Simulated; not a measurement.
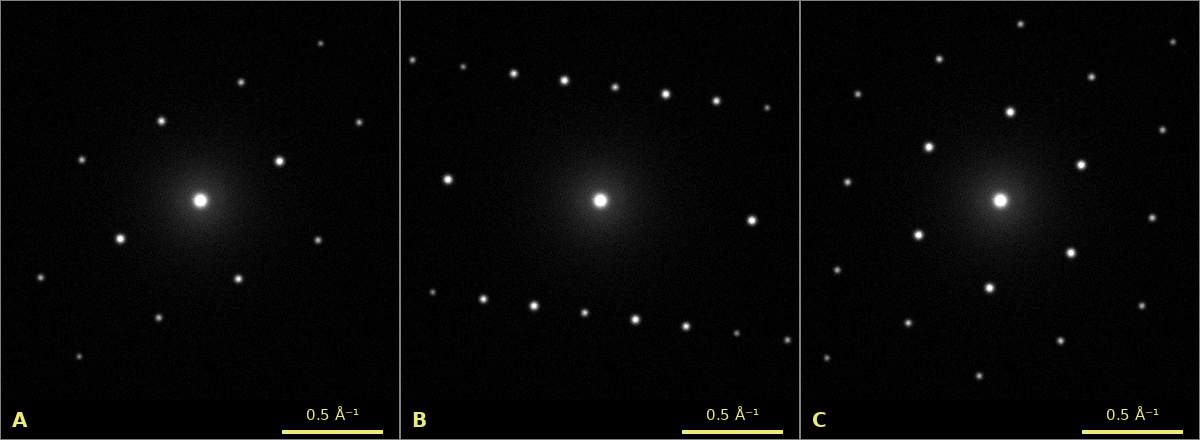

Simulated selected-area electron diffraction patterns (200 kV, kinematic approximation, thin crystal, B = 0.5 Å² for all atoms).

All three come from Al, space group P6/mmm (No. 191), a = 4.517 Å, c = 2.801 Å (hexagonal axes). Structure: the geometry relaxed with the program, DFT, r2SCAN, plane waves (500 eV) with PAW, scalar-relativistic; the starting structure was generated, so it need not be a known form of this composition.

Q: Assign the zone axes [001], [102], [212] to A, B and C.

A: A is [212]: rectangular net of -1 0 1 at d = 2.28 Å and -1 2 0 at d = 2.26 Å, at 90.0°. B is [102]: rectangular net of 0 -1 0 (itself too weak to see) at d = 3.91 Å and -2 1 1 at d = 1.76 Å, at 90.0°. C is [001]: hexagonal net of 2 -1 0 at d = 2.26 Å and 1 1 0 at d = 2.26 Å, at 60.0°.

Timing: the r2SCAN relaxation behind this (3 atoms in its input) took 21 s of wall time on one thread of Intel Xeon Platinum 8259CL (Skylake/Cascade Lake). The host was shared, so the time is rough. The program was a development build.
